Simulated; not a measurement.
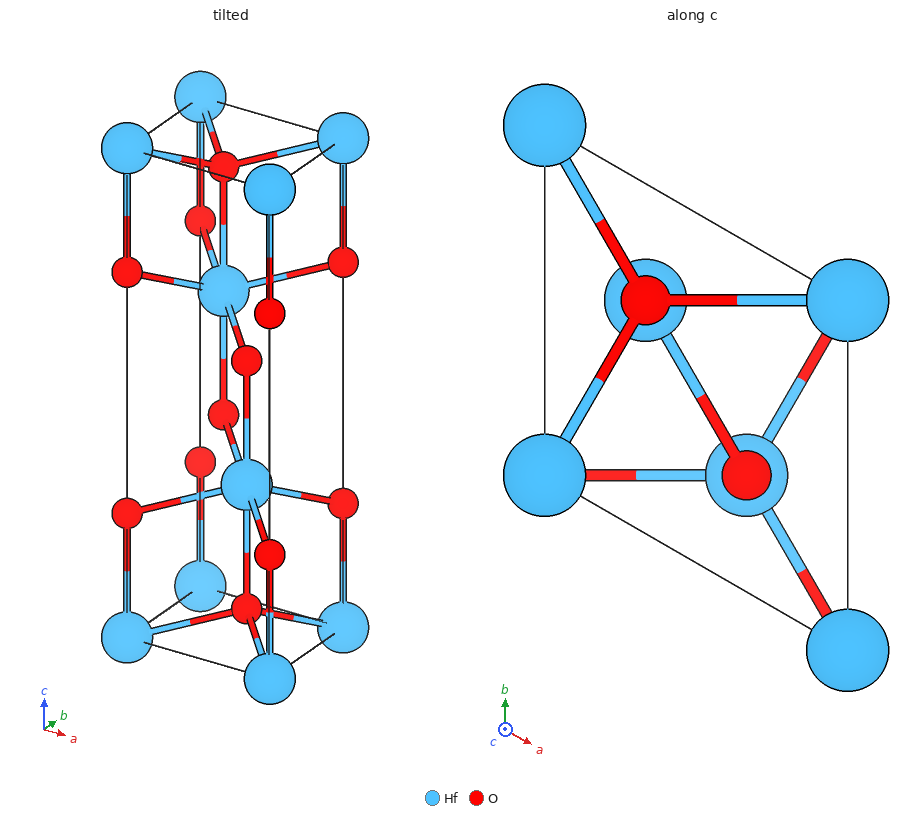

Ball-and-stick drawing of the structure, looking slightly off an axis and along the c axis. Thin lines show the conventional unit cell, with boundary atoms drawn in all their periodic places.

HfO₂, space group R-3m (No. 166), a = 3.684 Å, b = 3.684 Å, c = 8.466 Å, α = 90.00°, β = 90.00°, γ = 120.00°. Starting structure: a structure type filled with these elements by a generator (whether the compound takes this form wasn't checked). The cell was then strained or its atoms displaced on purpose. The program was used for an electronic-structure calculation on it.

This one geometry was computed with an electronic-structure code (DFT, plane waves, PAW) at four levels of theory: HSE06, PBE, r2SCAN and r2SCAN with spin-orbit coupling. It was relaxed with r2SCAN and then strained.

### Which level gives the highest pressure at this volume, and what does that say about its equilibrium volume?

Highest: PBE (0.0 GPa), which points to the largest equilibrium volume. Lowest, with the smallest volume: HSE06 (-6.3 GPa), r2SCAN (-6.0 GPa) and r2SCAN with spin-orbit coupling (-6.2 GPa). Levels within 0.5 GPa of each other can't be told apart.

### How does the band gap change with the level of theory?

PBE: a gap of 3.77 eV, direct; r2SCAN: a gap of 4.27 eV, direct; r2SCAN with spin-orbit coupling: a gap of 4.27 eV, direct; HSE06: a gap of 5.36 eV, direct.

### Collect the results in a table.

| level | cutoff (eV) | k-mesh of the run's cell | gap (eV) | pressure (GPa) |
| --- | --- | --- | --- | --- |
| HSE06 | 420 | 6×6×6 | 5.36 | -6.3 |
| PBE | 420 | 8×8×8 | 3.77 | 0.0 |
| r2SCAN | 500 | 8×8×8 | 4.27 | -6.0 |
| r2SCAN with spin-orbit coupling | 500 | 8×8×8 | 4.27 | -6.2 |

Gaps are taken on the k-mesh, the band path or extra points of each run.

Timing: 4 timed runs behind this (inputs of 3 atoms) took 1.4 to 39 s of wall time each, on 2 threads of AMD EPYC 7R13 (Zen 3), plus one NVIDIA H100 GPU for 2 of the runs. Of these: PBE single point, 1.4 s on 2 threads; r2SCAN single point, 3.4 s on 2 threads; HSE06 single point, 39 s on one NVIDIA H100 GPU, with 2 threads. Each time covers all that its run computed. The hosts were shared with other jobs. The program was a development build.
